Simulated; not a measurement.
## InP: geometry relaxation

System: InP (F-43m, 2 atoms in the cell).
Method: DFT PBEsol, scalar-relativistic, plane waves, PAW, no spin polarisation.

The structure was built on a prototype by a generator; it need not be a known phase.

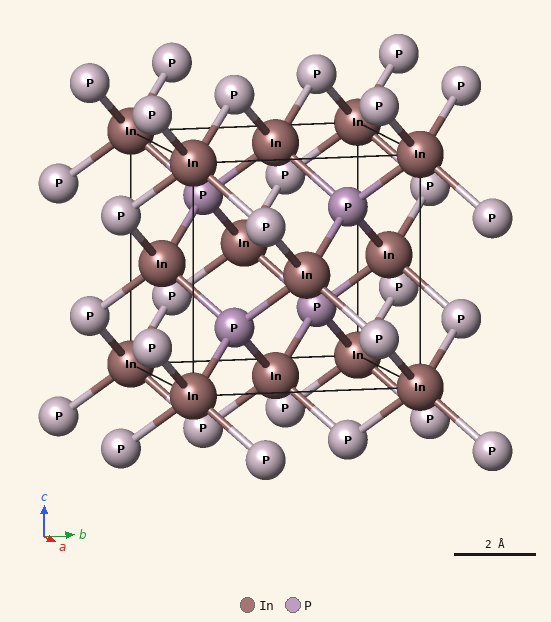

Figure 1. The structure as given in the input (ball-and-stick view of the cell 4 times as large as that of the calculation, set on its symmetry axes, seen slightly off an axis; neighbours outside the cell are drawn fainter). Near neighbours in the crystal (not all of them lie inside the picture): In has 4 P at 2.55 Å; P has 4 In at 2.55 Å.

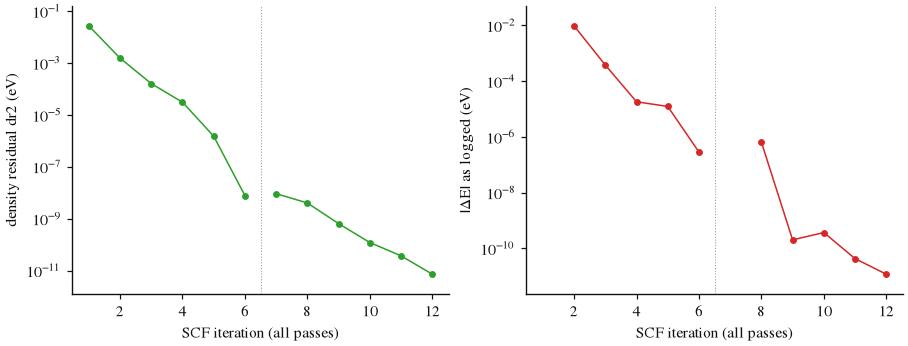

Figure 2. Convergence of the self-consistent field: density residual dr2 and size of the energy change against the SCF iteration. The dotted lines part the SCF passes of the relaxation: geometry steps, rejected trials and re-solves on a re-selected basis. The passes take 6 and 6 iterations.

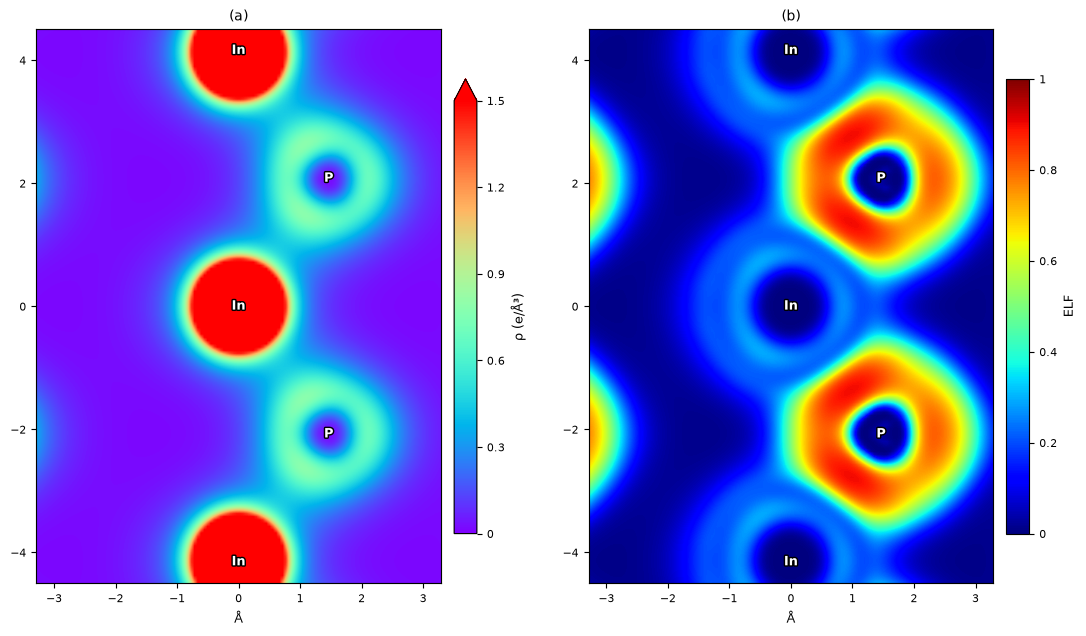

Figure 3. (a) valence pseudo-density; (b) ELF on the (101) plane of the conventional cell. The plane passes through In and P nuclei. In–P (2.55 Å): ρ is about 0.45 e/Å³ halfway; the ELF is about 0.55 at the midpoint. Away from the nuclei the density in this plane falls to 0.01 e/Å³ at its lowest. The fields are those of the smooth PAW valence density.

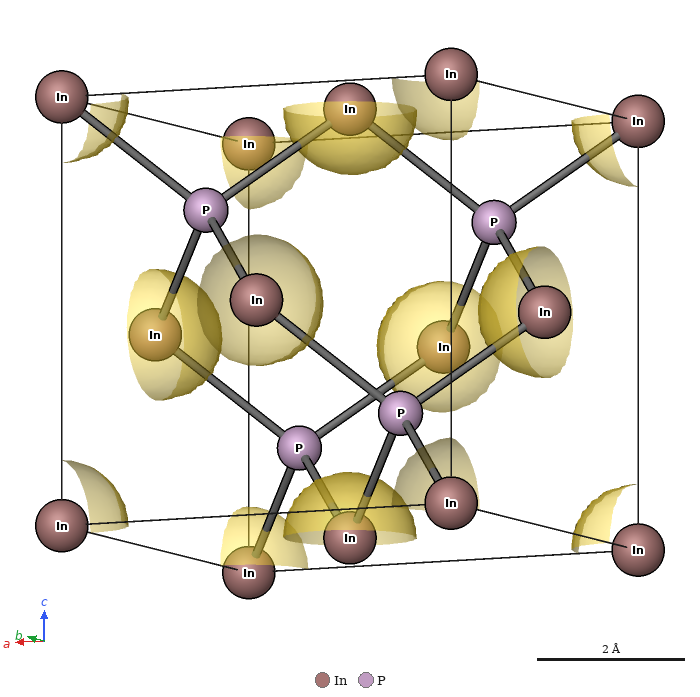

Figure 4. Isosurface of the valence electron density at 0.8 e/Å³ (yellow), seen at an oblique angle. Sticks mark near contacts. The outline is the cell set on symmetry axes. At this value the density breaks into separate islands; it holds about 50 % of the electrons treated as valence (semicore included). It is pinched off along the In–P (2.55 Å) contacts. On the grid the lowest density along these lines, outside the cores, is 0.45 e/Å³ (In–P, 2.55 Å).

The input and output of the run follow.

### The input
```yaml
crystal:
  lattice:
    - [0.0, 2.9390910333, 2.9390910333]
    - [2.9390910333, 0.0, 2.9390910333]
    - [2.9390910333, 2.9390910333, 0.0]
  atoms:
    - { symbol: In, position: [0.0, 0.0, 0.0] }
    - { symbol: P, position: [0.25, 0.25, 0.25] }
basis:
  ecutwfc: 420
kpoints:
  mp_grid: { grid: [10, 10, 10] }
hamiltonian:
  xc: pbesol
scf:
  occupations: { method: gaussian, width: 0.02 }
output:
  forces: true
  stress: true
  eigenvalues: true
  write_density: true
  write_potential: true
  elf: true
  volumetric_format: npy
relax:
  adjacent_minimum: "off"
  f_tol: 0.005
  max_steps: 80
  cell: { stress_tol: 0.05 }
```

Run as:
```bash
dft run input.yaml --threads 1 --pin off --max-ram 2560MiB --backend cpu --events-out ev --progress --plain --runs-dir out
```

### What the program printed
```
Engine: dft, x86_64-unknown-linux-gnu
Pseudopotentials: kind: paw
Pseudopotential: In, paw, valence charge 13, recommended cutoff 420 eV (normal), In.paw
Pseudopotential: P, paw, valence charge 5, recommended cutoff 420 eV (normal), P.paw
Functional definition: PBEsol
  exchange = pbesol_x
  correlation = pbesol_c
Crystal: 2 atoms, lattice volume = 50.777 Å³
Basis set: ecut = 420 eV, 965 PW (Γ), exchange–correlation on 60×60×60 points (8 copies of the dense FFT grid, shifted against one another)
Bands: 13, of which v1, the nominal top of the filled ones, is band 9 counted from 1 (8 counted from 0)
Symmetry: 24 space group operations
Space group: F-43m (ITA 216), of the structure as read, at distance tolerance 3.7e-5 Å
k-points: 47 of 1000 (time reversal used)
Non-local potential: In, projectors of the file, l = 0: 2, l = 1: 2, l = 2: 2, l = 3: 2
Non-local potential: P, projectors of the file, l = 0: 2, l = 1: 2, l = 2: 2
PAW form: soft (Blöchl's): semilocal exchange-correlation on the pseudo side does not see the compensation charge
PAW frozen core: In, regenerated for the run's functional, and the local potential with it (the file was generated under x = pbe(κ = 0.804, μ = 0.2195149727645171), c = pbe(β = 0.06672455060314922))
PAW frozen core: P, regenerated for the run's functional, and the local potential with it (the file was generated under x = pbe(κ = 0.804, μ = 0.2195149727645171), c = pbe(β = 0.06672455060314922))
PAW one-centre angular grid: In, 590 points (default); XC on 64 Gauss nodes
PAW one-centre angular grid: P, 110 points (default); XC on 64 Gauss nodes
Initial density: superposition of atomic densities (neutral atoms: chi_scale 0, normalization atom), corrected by the library's trained network
Initial wavefunctions: pseudopotential atomic-orbital guess
Functional: x = pbesol(κ = 0.804, μ = 0.12345679012345678), c = pbesol(β = 0.046)
SCF iter   1: F=—  HF=-6265.876874 eV  |F-HF|=—  |Δ(HF+E_count)|=         —  Δρ=5.44e-3  dr2=2.69e-2  ethr=1.77e-3  ⟨swp⟩=6.7  Hψ=4254  notcnv=0
preconditioner: auto → none  [insulator: Δε(μ)=0.525 eV  Ē_g=14.593 eV  σ=0.020 eV  W_gap=1.00  n_scr=14 (ndim 8)  ℏωp=22.1 eV  f_vac=0.021  D(μ)=0.00/eV (n_scr^D=0)  ε∞_Penn≈3.3]
SCF iter   2: F=—  HF=-6265.867335 eV  |F-HF|=—  |Δ(HF+E_count)|=   9.54e-3  Δρ=1.81e-3  dr2=1.54e-3  ethr=1.49e-4  ⟨swp⟩=3.0  Hψ=1403  notcnv=0
SCF iter   3: F=—  HF=-6265.866959 eV  |F-HF|=—  |Δ(HF+E_count)|=   3.76e-4  Δρ=5.13e-4  dr2=1.60e-4  ethr=8.53e-6  ⟨swp⟩=2.0  Hψ=1224  notcnv=0
SCF iter   4: F=—  HF=-6265.866977 eV  |F-HF|=—  |Δ(HF+E_count)|=   1.81e-5  Δρ=2.44e-4  dr2=3.07e-5  ethr=8.91e-7  ⟨swp⟩=2.0  Hψ=718  notcnv=0
SCF iter   5: F=—  HF=-6265.866989 eV  |F-HF|=—  |Δ(HF+E_count)|=   1.23e-5  Δρ=4.53e-5  dr2=1.50e-6  ethr=1.71e-7  ⟨swp⟩=2.1  Hψ=735  notcnv=0
SCF iter   6: F=-6265.866989 eV  HF=-6265.866989 eV  |F-HF|=3.39e-9  |Δ(HF+E_count)|=   2.85e-7  Δρ=4.36e-6  dr2=7.71e-9  ethr=5.56e-10  ⟨swp⟩=9.9  Hψ=4956  notcnv=0
SCF 1 converged in 6 iterations: F = -6265.866989 eV  dr2 = 7.71e-9
  greatest PAW one-centre occupation: 0.981 electrons in one spin orbital (limit 2), on the In atom at site 0 (counted from 0), in its partial waves of l = 2
relax step   1: F+E_penalty+E_count = -6265.86698929 eV  Δ(F+E_penalty+E_count) = +0.000e0 eV  max|allowed force component| = 2.961e-16 eV/Å  Δτ_max = 0.0000 Å  P = +0.007 GPa  Ω = 50.777 Å³  (6 SCF iters, dr2 threshold 1.00e-7 eV, accepted)
Initial density: handed on by an earlier stage of this run
Initial wavefunctions: pseudopotential atomic-orbital guess (no wavefunctions were taken with the density)
iter 1 solved again at ethr=1.23e-6 eV; its pass at ethr=3.10e-3 eV (dr2=2.21e-4 eV) is discarded
SCF iter   1: F=—  HF=-6265.866989 eV  |F-HF|=—  |Δ(HF+E_count)|=         —  Δρ=5.12e-6  dr2=9.17e-9  ethr=1.23e-6  ⟨swp⟩=3.2  Hψ=5745  notcnv=0
eigensolver tolerance schedule: the retry pair's looser diagonalisation over-reported the residual by 24052.53 of it (diagonalisation noise at an unbounded share of the residual, at the tolerance the schedule requests for it); recorded, not acted on — ethr = c·dr2/N_el stays at c = 1.0e-1
preconditioner: auto → none  [insulator: Δε(μ)=0.570 eV  Ē_g=14.605 eV  σ=0.020 eV  W_gap=1.00  n_scr=14 (ndim 8)  ℏωp=22.1 eV  f_vac=0.010  D(μ)=0.00/eV (n_scr^D=0)  ε∞_Penn≈3.3]
SCF iter   2: F=—  HF=-6265.866989 eV  |F-HF|=—  |Δ(HF+E_count)|=   6.45e-7  Δρ=3.31e-6  dr2=4.01e-9  ethr=5.10e-11  ⟨swp⟩=3.7  Hψ=1485  notcnv=0
SCF iter   3: F=—  HF=-6265.866989 eV  |F-HF|=—  |Δ(HF+E_count)|=  2.01e-10  Δρ=1.19e-6  dr2=6.42e-10  ethr=2.23e-11  ⟨swp⟩=2.2  Hψ=980  notcnv=0
SCF iter   4: F=—  HF=-6265.866989 eV  |F-HF|=—  |Δ(HF+E_count)|=  3.68e-10  Δρ=5.83e-7  dr2=1.20e-10  ethr=3.57e-12  ⟨swp⟩=2.5  Hψ=793  notcnv=0
SCF iter   5: F=—  HF=-6265.866989 eV  |F-HF|=—  |Δ(HF+E_count)|=  4.27e-11  Δρ=3.77e-7  dr2=3.68e-11  ethr=1.00e-12  ⟨swp⟩=1.9  Hψ=700  notcnv=0
SCF iter   6: F=-6265.866989 eV  HF=-6265.866989 eV  |F-HF|=4.55e-12  |Δ(HF+E_count)|=  1.18e-11  Δρ=1.82e-7  dr2=7.21e-12  ethr=1.00e-12  ⟨swp⟩=7.0  Hψ=3364  notcnv=0
SCF 2 converged in 6 iterations: F = -6265.866989 eV  dr2 = 7.21e-12
relax step   2: F+E_penalty+E_count = -6265.86698930 eV  Δ(F+E_penalty+E_count) = -8.959e-10 eV  max|allowed force component| = 2.498e-16 eV/Å  Δτ_max = 0.0000 Å  P = +0.007 GPa  Ω = 50.777 Å³  stress off target by 6.77e-3 GPa  SCF on the basis re-selected at this cell (its energy is not comparable with the rows above)  (6 SCF iters)
basis re-selected at this cell: Δ(F+E_penalty+E_count) = -8.959e-10 eV, ΔP = +0.000 GPa vs the last step (what re-selecting the basis moved, of the pressure what is left beyond the Pulay correction that the steps carried, after the strain that the cell walked since its last selection, with what the two solves' SCF thresholds leave and, on support functions, any second-order correction that the steps lacked; it is no measure of the basis error at this ecutwfc). This SCF's stress stands 6.77e-3 GPa from its target on what of the cell is left free (relax.cell.stress_tol is 5.00e-2 GPa) and its largest allowed force component is 2.50e-16 eV/Å (relax.f_tol is 5.00e-3 eV/Å): within both
SCF converged after 6 iterations
Free energy (F): -6265.866989 eV
Harris-Foulkes:  -6265.866989 eV  (|F-HF|=4.55e-12)
Internal energy: -6265.866989 eV  (E = F + TS)
E sigma→0 (E₀):  -6265.866989 eV
Fermi energy:    7.066759 eV
--- Per-component energies (eV) ---
  E_band       = -55.527677
  E_kinetic    = 313.355380
  E_local      = -1404.321612  (includes V_loc(G=0)·N_el)
  E_nonlocal   = 402.764241
  E_hartree    = 552.259057
  E_xc         = -274.038626
  E_vxc        = -160.070402  (∫ρ·V_xc dr)
  E_paw        = -4639.027330  (= ΣΔE_a)
  E_vpaw       = -311.773523  (= ΣTr[D̂ρ^β])
  E_aug_tail   = 0.000029  (compensation charges beyond the density's cutoff)
  E_ewald      = -1217.140127
  E_core_change = 0.281999  (= ΣΔE_core)
  E_smearing   = -0.000000  (= −TS)
  E_closure    = 0.000000  (closes the sum)
  Σ components = -6265.866989   (vs F -6265.866989, Δ=0.00e0)
--- Forces (eV/Å), atoms counted from 1 ---
  atom   1  In     0.00000000     0.00000000    -0.00000000
  atom   2  P     -0.00000000    -0.00000000    -0.00000000
  max |Σ_I F_I| component: 6.01e-17 eV/Å
--- Stress (GPa, compression-positive) ---
        0.006775       0.000000      -0.000000
       -0.000000       0.006775       0.000000
       -0.000000       0.000000       0.006775
  P = ⅓ Tr σ = 0.0068 GPa (0.068 kbar)
--- Band table (eV; the first three rows and the last of 47) ---
  k-point 0: bands = ["-7.3589", "-7.3589", "-7.3589", "-7.2079", "-7.2079", "-4.7035", "6.7815", "6.7815", "6.7815", "7.3512", "10.7941", "10.7941", "10.7941"]
  k-point 1: bands = ["-7.3712", "-7.3541", "-7.3541", "-7.2079", "-7.2079", "-4.5892", "5.5863", "6.6569", "6.6569", "8.1740", "10.8491", "10.9812", "10.9812"]
  k-point 2: bands = ["-7.4020", "-7.3424", "-7.3424", "-7.2069", "-7.2069", "-4.2608", "4.0572", "6.3747", "6.3747", "8.5037", "11.3549", "11.3549", "11.4556"]
  k-point 46: bands = ["-7.5119", "-7.2953", "-7.2640", "-7.2319", "-7.1903", "-2.2597", "1.1429", "3.8743", "3.9063", "10.4696", "10.7354", "12.8142", "13.2443"]
--- Relaxed structure (1 steps of the walk, 1 accepted, 1 SCFs on fresh bases) ---
  F+E_penalty+E_count = -6265.86698930 eV   max|allowed force component| = 2.498e-16 eV/Å   (the final SCF, on the basis selected at the relaxed cell)
  cell:  # Å, volume = 50.7772 Å³
    - [0.0, 2.9390910333, 2.9390910333]
    - [2.9390910333, 0.0, 2.9390910333]
    - [2.9390910333, 2.9390910333, 0.0]
  atoms:
    - { symbol: In, position: [0.0, 0.0, 0.0] }
    - { symbol: P, position: [0.25, 0.25, 0.25] }
```

### Trajectory as extended XYZ (Å, eV, eV/Å), 2 frames, from step=1 to step=2
```
2
Lattice="0.0000 2.9391 2.9391 2.9391 0.0000 2.9391 2.9391 2.9391 0.0000" Properties=species:S:1:pos:R:3:forces:R:3 step=1 energy=-6265.86699 pressure_GPa=0.01
In    0.0000    0.0000    0.0000    0.0000   0.0000   0.0000
P     1.4695    1.4695    1.4695    0.0000   0.0000   0.0000
2
Lattice="0.0000 2.9391 2.9391 2.9391 0.0000 2.9391 2.9391 2.9391 0.0000" Properties=species:S:1:pos:R:3:forces:R:3 step=2 energy=-6265.86699 pressure_GPa=0.01
In    0.0000    0.0000    0.0000    0.0000   0.0000   0.0000
P     1.4695    1.4695    1.4695    0.0000   0.0000   0.0000
```

### Summary

```csv
quantity,value
outcome,converged
space group (tolerance 0.01 Å),F-43m (216)
electrons treated,18
free energy,−6265.8670 eV
Fermi energy,7.067 eV
gap on the k-point mesh,0.57 eV
pressure,0.01 GPa
final volume,50.78 Å³
largest force (length of the vector) at the end,under 0.001 eV/Å
final cell,"a = 4.157 Å, b = 4.157 Å, c = 4.157 Å, α = 60.00°, β = 60.00°, γ = 60.00°"
hardware,"1 thread of Intel Xeon (Granite Rapids), 192 GiB of memory available, shared host"
wall time,3.8 s
peak memory,0.38 GiB
```
